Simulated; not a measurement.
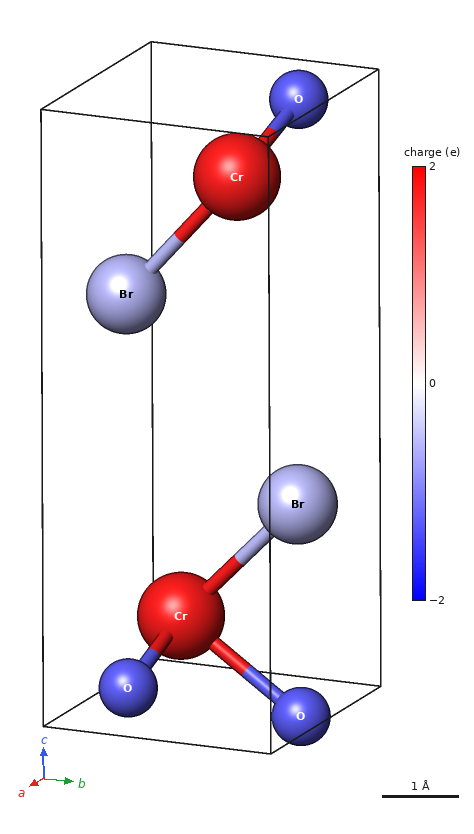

Structure drawing (ball-and-stick), viewed slightly off an axis. The parallelepiped is the simulation cell. The atoms of this CrBrO cell are coloured by their Bader charge.

The calculation: unnamed code, DFT, PAW plane waves, r2SCAN+U, with a kinetic-energy cutoff of 500 eV, 5×6×2 k-mesh, Methfessel-Paxton smearing of 0.19 eV, U_eff = 1.95 eV on Cr d, collinear spins. The state is ferromagnetic. The pressure of the cell is 10 GPa.

Which element is the most positive, and which the most negative?

Most positive: Cr; most negative: O. Charges: about Cr +1.7 to +1.8 e; Br -0.5 e; O -1.2 e.

Provenance: a known structure type with the cell strained and the atoms shaken on purpose; not relaxed. It went into a calculation with the program.

At this level of theory the cell isn't at rest (compressed, at 10 GPa and force components up to 1.9 eV/Å), so its distances can differ from those at equilibrium, the more so the softer the solid, and its magnetic state may change on relaxation.

Time and hardware: the run behind this (6 atoms in its input) took 2.5 min (wall time) on one thread (processor not recorded). The program was a development build.
